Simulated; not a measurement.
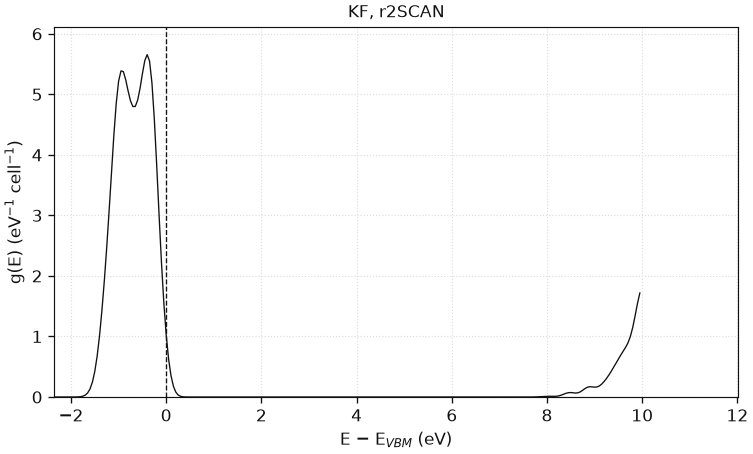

Density of states. Energies are counted from the top of the valence band. The curve is built from the levels of the k mesh with Gaussians 0.3 eV wide, which also blur the band edges.

Structure: KF, space group P4/mmm (No. 123), 2 atoms in the cell, CsCl type, uniaxial (z) strain −5.3%.

Method: DFT, r2SCAN, plane waves, PAW, no spin polarisation, 8×8×8 k mesh, 500 eV cutoff.

**Metal or insulator, going by the density of states?**

There is a gap; over the k points computed it is 8.02 eV.

**How wide is the upper valence band?**

The upper group of valence states starts about 1.5 eV under the valence-band top, with a gap beneath it; it holds about 6 electrons a cell.

Timing: the r2SCAN single point behind this (2 atoms in its input) took 5.4 s of wall time on 4 threads (processor not recorded). The program was a development build.
